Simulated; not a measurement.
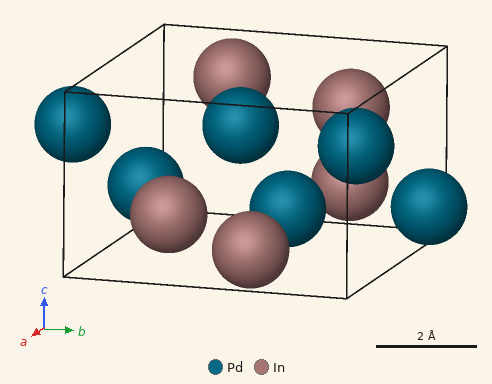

We look at a spheres-only model of the crystal slightly off an axis. Thin lines show the simulation cell, with boundary atoms drawn in all their periodic places.

```xyz
8
Lattice="6.3805 0.0885 -0.0791 0.0833 6.0204 0.0072 -0.0481 0.0047 3.7794" Properties=species:S:1:pos:R:3 pbc="T T T"
Pd    1.6023    0.1918    0.8397
Pd    5.3164    5.9077    2.8068
Pd    4.0735    3.0407    2.7684
Pd    1.9726    3.3226    0.6537
In    3.5400    1.3409    0.7155
In    2.5945    4.8688    2.9684
In    0.5910    1.6644    2.9520
In    6.1296    3.9617    0.7074
```

Results below were computed with an electronic-structure code, DFT, PAW plane waves, PBE; the settings were E_cut = 420 eV, a 3×3×5 mesh of k-points, Fermi-Dirac smearing of 0.1 eV, no spin polarisation. The pressure of the cell is 31 GPa.

> What charge does Bader's analysis assign to each element?

In +0.52 to +0.69 e; Pd -0.66 to -0.55 e.

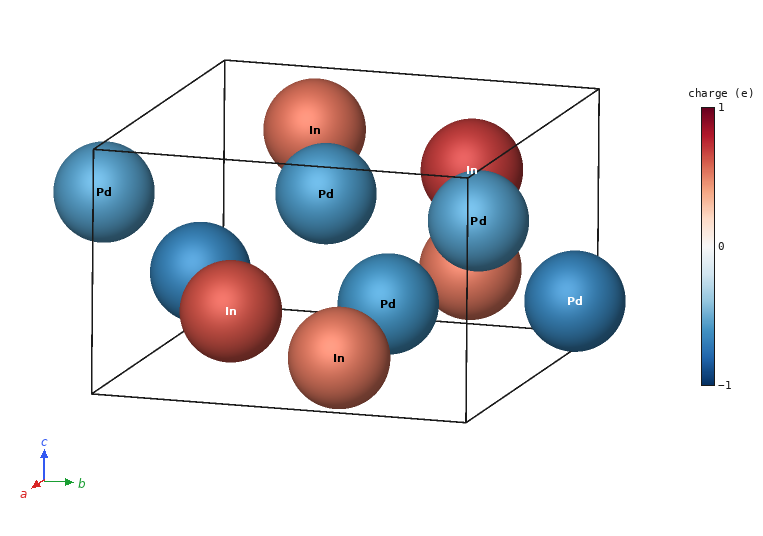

The atoms coloured by those charges.

The picture shows a generated cell, made by substituting some atoms of a known structure, with the atoms shaken; the geometry isn't optimised. It was run through an electronic-structure code as a DFT input.

At this level of theory the cell isn't at rest (compressed, at 31 GPa and force components up to 6.2 eV/Å), so its distances can differ from those at equilibrium, the more so the softer the solid.

Time and hardware: the run behind this (8 atoms in its input) needed 1.8 min of wall time on 2 threads (processor not recorded). The program was a development build.
